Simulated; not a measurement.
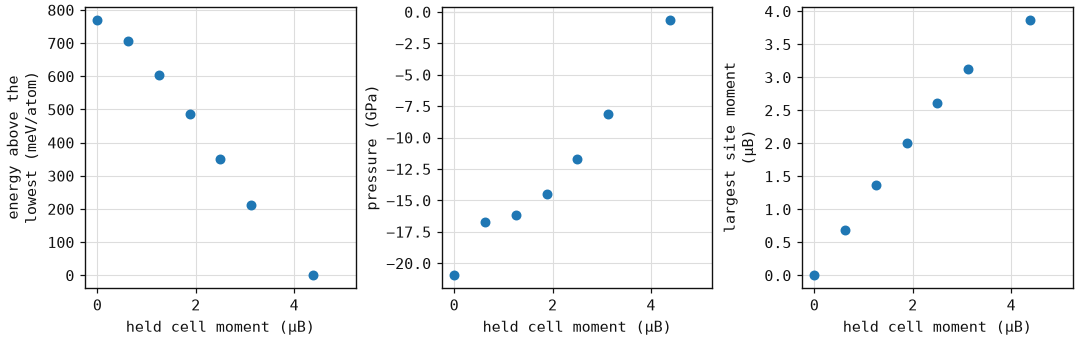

Plotted: energy above the lowest, pressure and largest site moment against held cell moment for MnPt, space group Pm-3m (No. 221) (cell built by us, not taken from a database).

The given structure:
```cif
data_structure
_symmetry_space_group_name_H-M 'P 1'
_symmetry_Int_Tables_number 1
_cell_length_a 3.1241
_cell_length_b 3.1241
_cell_length_c 3.1241
_cell_angle_alpha 90.000
_cell_angle_beta 90.000
_cell_angle_gamma 90.000
_cell_volume 30.49
loop_
_atom_site_label
_atom_site_type_symbol
_atom_site_fract_x
_atom_site_fract_y
_atom_site_fract_z
_atom_site_occupancy
Mn1 Mn 0.00000 0.00000 0.00000 1
Pt1 Pt 0.50000 0.50000 0.50000 1
```

Method: fixed-spin-moment curve at fixed atoms: the total collinear moment of the cell is held, energies count from the lowest point of the curve, pressure is positive in compression; plane-wave DFT of a periodic cell. Level: PBE, collinear spin.

cell charge 0 e; exact exchange fraction 0; potentials PAW default; wave cutoff 420 eV; k mesh 14x14x14; k shift none; occupation rule Gaussian; occupation width 0.1 eV.

The points at held cell moment 3.75 μB and 5.00 μB are left out of the plot. What values does the calculation give there?

```
held cell moment (μB)  energy above the lowest (meV/atom)  pressure (GPa)  largest site moment (μB)
                 3.75                                  83            -3.9                     3.566
                 5.00                                  73             2.7                     4.060
```

Caveats: one run started without moments.

Timing: 9 timed runs behind this (PBE single point; inputs of 2 atoms) needed 5.5 to 19 s of wall time each (median 12 s), on one thread of Arm Neoverse V1. Launch command: `dft run input.yaml --threads 1 --pin off --max-ram 2560MiB --backend cpu --events-out ev --progress --plain --runs-dir out`. The hosts were shared, so the times are rough. The program was a development build.
